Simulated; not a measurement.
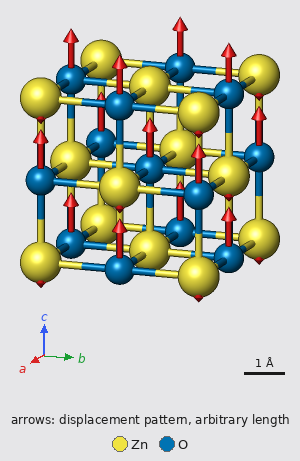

The lowest optical mode of a crystal of ZnO (a generated structure), space group Fm-3m (No. 225), at the zone centre. Displacements are drawn as red arrows; their common scale and sign are arbitrary. Style: ball-and-stick. Shown: the conventional cell (4 times the calculation's cell), slightly off an axis. Lengths and directions refer to the drawn axes.

The calculation used an electronic-structure code, DFT PBE, scalar-relativistic, plane waves, PAW. (plane-wave cutoff 420 eV; k-point mesh 12 × 12 × 12; occupations fixed; no spin polarisation)

Frequencies are those without the non-analytic (LO–TO) term.

Q: Is the structure stable against all modes at this point?

A: Yes: this softest mode has a real frequency, and so have all others here. That speaks for this wave vector alone: the rest of the zone isn't judged here. This is the T₁u mode (triply degenerate; one member of the set is drawn) at 25.3 meV, the only optical level, infrared-active by symmetry. The O sublattice moves against the Zn sublattice, along c; it stretches short O–Zn bonds (2.16 Å); the kinetic energy is shared as O 80 %, Zn 20 %. Its infrared intensity is 32 (D/Å)²/amu for the set. The value is the transverse one; the longitudinal partner lies at 494 cm⁻¹.

Timing: the PBE phonon run behind this took 6.3 min on one thread of Arm Neoverse V2, with a peak memory of 1.4 GiB. Command: `dft run input.yaml --threads 1 --pin off --max-ram 2560MiB --backend cpu --events-out ev --progress --plain --runs-dir out`. The host was shared with other jobs. The program was a development build.
